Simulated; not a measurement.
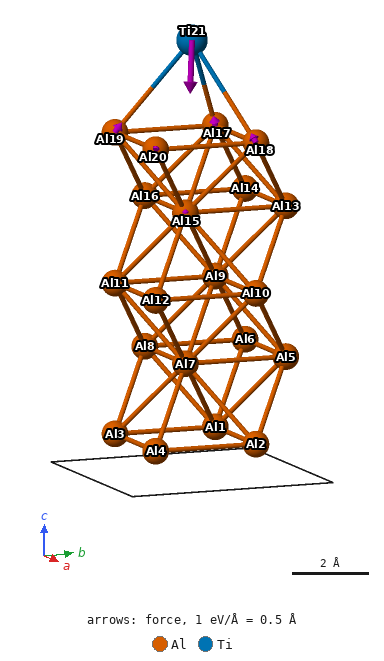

Starting geometry of a slab of composition TiAl20 with the computed forces as purple arrows. The picture is a ball-and-stick view of the cell of the calculation, outlined in the plane, without the vacuum (origin shifted), seen slightly off an axis.

It is Ti on Al(100), set down by a guess. The run was meant to prepare an end point of a later path (adatom exchange) calculation, from a guessed geometry; whether the relaxed structure still is that end point isn't judged here. 4 atoms are held fixed.

Level of theory: DFT r2SCAN, scalar-relativistic, plane waves, PAW. Settings: plane-wave cutoff 500 eV; k-point mesh 3 × 3 × 1; occupations gaussian; smearing width 0.1 eV; no spin polarisation; atoms relaxed in a fixed cell; force threshold 0.03 eV/Å; at most 60 steps.

What follows when this structure is relaxed?

It isn't relaxed: the largest force vector, on Ti21, is 2.87 eV/Å. The final displacements follow the starting forces only in part (cosine between the two patterns 0.74). After 7 accepted moves (8 points after the start) the energy has fallen by 2.152 eV per cell of the calculation. Largest force component left free by the constraints: 2.9 eV/Å at the start, 0.015 eV/Å at the end. 1 step only repeated the SCF at the same geometry. The largest move is that of Ti21, 1.25 Å at 29° to the normal (−c side). By element the largest moves are Ti 1.25 Å, Al 0.16 Å. The cell doesn't change. Some distances before and after: Al20–Ti21 3.648 → 2.608 Å, Al18–Ti21 3.331 → 2.607 Å, Al19–Ti21 3.239 → 2.607 Å, Al17–Ti21 2.877 → 2.607 Å. New near contacts form: Al20–Ti21 (3.65 → 2.61 Å). Among the angles between lasting bonds that change: Al18–Ti21–Al19 76.1° → 106.9°, Al17–Ti21–Al19 55.5° → 69.3°. The run took 3.7 min on 4 threads of Arm Neoverse V1, on a shared host, peak memory 2.3 GiB.

Limits of the set-up: the periodic images lie only 5.7 Å apart, so the values are limited by the cell's size.
